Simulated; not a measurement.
PbI2 (slab)

```xyz
9
Lattice="4.5526 0.0000 0.0000 -2.2763 8.0161 0.0000 0.0000 0.0000 22.2930" Properties=species:S:1:pos:R:3 pbc="T T T"
I     0.0000    0.3138    7.5246
Pb    0.0000    6.1960    7.7943
I     2.2763    3.7769    7.9738
I     0.0000    6.4509   10.8741
Pb    2.2763    4.1377   11.1465
I     0.0000    1.8246   11.4189
I     2.2763    4.4986   14.3193
Pb    0.0000    2.0795   14.4987
I     0.0000    7.9617   14.7687
```

Built by placing these elements on a known structure type.

All numbers below come from DFT PBE+D3(BJ), scalar-relativistic, plane waves, PAW.

> What can the converged valence pseudo-density and electron localisation function tell about the bonding?

Pb–I (3.19 Å): ρ is about 0.21 e/Å³ halfway; the ELF peaks at about 0.70 in the valence shell of I, 1.2 Å from its nucleus, and drops to about 0.25 between the two atoms.

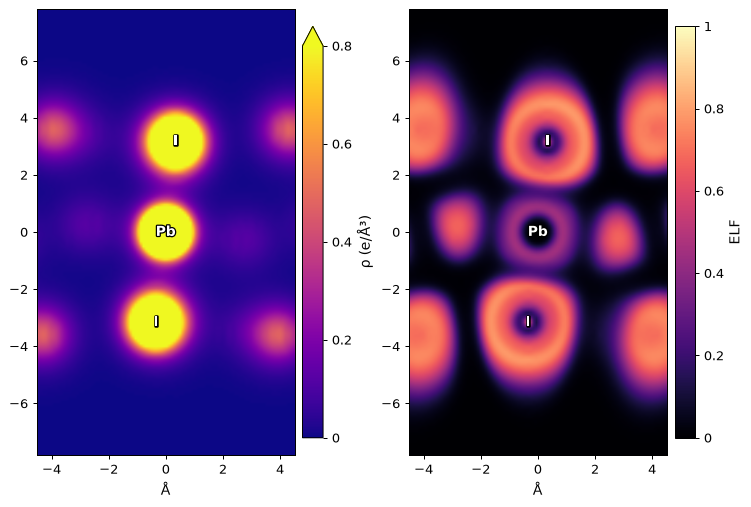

Computed valence pseudo-density and electron localisation function on the (11̄0) plane of the calculation cell, a cut from vacuum to vacuum, in this order. 

In a PAW calculation such maps are meaningful between the atoms, not at the nuclei.

The PBE+D3(BJ) relaxation behind this (9 atoms in its input) took 5.9 min on 2 threads of Arm Neoverse V1, with a peak memory of 1.6 GiB. The command was `dft run input.yaml --threads 2 --pin off --max-ram 5632MiB --backend cpu --events-out ev --progress --plain --runs-dir out`. The host was shared, so the time is rough. The program was a development build.
